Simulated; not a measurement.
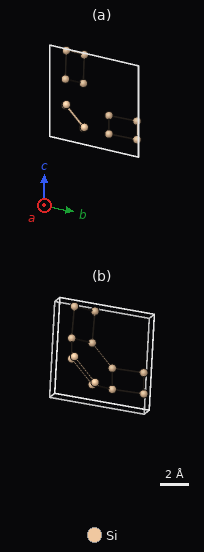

The structure of crystalline Si (a generated structure, set up in R3m) (coarse preliminary run) before (top) and after (bottom) a relaxation, at one scale.

The picture is a ball-and-stick view of the cell of the calculation, seen along the a axis.

The calculation used DFT PBE, scalar-relativistic, plane waves, PAW.

The input:
```yaml
crystal:
  lattice:
    - [5.25075396, 3.03152421, 3.12233059]
    - [-5.25075396, 3.03152421, 3.12233059]
    - [0.0, -6.06304842, 3.12233059]
  atoms:
    - { symbol: Si, position: [0.37949812, 0.66706314, 0.17763405] }
    - { symbol: Si, position: [0.17763405, 0.37949812, 0.66706314] }
    - { symbol: Si, position: [0.66706314, 0.17763405, 0.37949812] }
    - { symbol: Si, position: [0.17763405, 0.66706314, 0.37949812] }
    - { symbol: Si, position: [0.66706314, 0.37949812, 0.17763405] }
    - { symbol: Si, position: [0.37949812, 0.17763405, 0.66706314] }
    - { symbol: Si, position: [0.18796315, 0.98331195, 0.39046049] }
    - { symbol: Si, position: [0.39046049, 0.18796315, 0.98331195] }
    - { symbol: Si, position: [0.98331195, 0.39046049, 0.18796315] }
    - { symbol: Si, position: [0.39046049, 0.98331195, 0.18796315] }
    - { symbol: Si, position: [0.98331195, 0.18796315, 0.39046049] }
    - { symbol: Si, position: [0.18796315, 0.39046049, 0.98331195] }
basis:
  ecutwfc: 420
kpoints:
  mp_grid: { grid: [3, 3, 3] }
hamiltonian:
  xc: pbe
scf:
  occupations: { method: gaussian, width: 0.1 }
  lower_state_search: "off"
output:
  forces: true
  stress: true
  eigenvalues: true
relax:
  adjacent_minimum: "off"
  f_tol: 0.04
  max_steps: 70
  cell: { stress_tol: 0.4 }
```

Command:
```bash
dft run input.yaml --threads 1 --pin off --max-ram 2560MiB --backend cpu --events-out ev --progress --plain --runs-dir out
```

> Summarise the run.

The largest moves relative to the cell, 0.34 Å, are those of Si1, Si2, Si3, Si4, Si5 and Si6. Si1 goes roughly along [1 −1 0]. The volume changes by +19.2 %, with a = b = c 6.820 → 7.122 Å (+4.4 %), α 100.7° → 95.7°, β 100.7° → 95.7°, γ 100.7° → 95.7°. Some distances before and after: Si1–Si5 3.020 → 2.371 Å, Si1–Si7 3.009 → 3.379 Å, Si1–Si9 3.015 → 3.377 Å, Si1–Si4 2.120 → 2.425 Å. New near contacts form: Si1–Si5 (3.02 → 2.37 Å), Si2–Si4 (3.02 → 2.37 Å), Si3–Si6 (3.02 → 2.37 Å). Bond angles that change, for instance: Si1–Si12–Si8 102.1° → 89.4°, Si1–Si12–Si2 112.5° → 123.2°, Si10–Si1–Si12 133.4° → 123.2°. The space group (tolerance 0.01 Å) goes from R3m (No. 160) to R-3m (No. 166). Over 5 accepted moves (6 points after the start) the energy falls by 818 meV per atom. The largest force component goes from 4.5 to 0.018 eV/Å. Pressure: 24.86 GPa at the start and 0.11 GPa at the end. At 1 point the geometry stayed and the basis and grid were re-selected for the new cell (energy shift of 3.5 meV per atom at most each time). The run took 23 s on 1 thread of Intel(R) Xeon(R) 6975P-C (Granite Rapids), on a shared host, peak memory 0.51 GiB.
